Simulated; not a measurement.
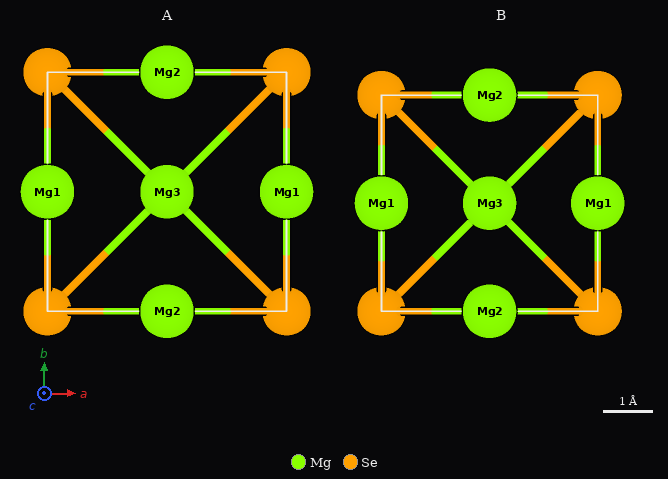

Two geometries of solid Mg$_{3}$Se (a generated structure, set up in P4/mmm) (coarse preliminary run), drawn at one scale. One is the start of a relaxation, the other its converged end. The picture is a ball-and-stick view of the cell of the calculation, seen along the c axis.

All numbers below come from an electronic-structure code, DFT PBE, scalar-relativistic, plane waves, PAW. (plane-wave cutoff 420 eV; k-point mesh 4 × 4 × 4; occupations gaussian; smearing width 0.1 eV; no spin polarisation; cell and atoms relaxed; force threshold 0.04 eV/Å; at most 70 steps)

Which geometry has the lower energy?

Answer. Structure B is the relaxed one. Over 4 accepted moves (5 points after the start) the energy falls by 97.1 meV per atom. All forces vanish by symmetry, so only the cell relaxes. The pressure goes from −5.03 to −0.10 GPa. The SCF was repeated once at an unchanged geometry on a basis and grid sized afresh for the cell, which shifted the energy by 0.1 meV per atom at most. No atom moves by more than 0.005 Å relative to the cell. The volume changes by −15.9 %, with a = b 4.965 → 4.490 Å (−9.6 %), c 4.287 → 4.406 Å (+2.8 %). Among the contacts that change: Mg–Se 3.511 → 3.175 Å, Mg–Se 3.280 → 3.145 Å. The space group, which depends on the tolerance, stays P4/mmm (No. 123).

Cost: the PBE cell relaxation behind this (4 atoms in its input) needed 20 s of wall time on one thread of Intel Xeon Platinum 8259CL (Skylake/Cascade Lake), with a peak memory of 0.44 GiB. The command was `dft run input.yaml --threads 1 --pin off --max-ram 2048MiB --backend cpu --events-out ev --progress --plain --runs-dir out`. The host was shared, and the program was a development build.
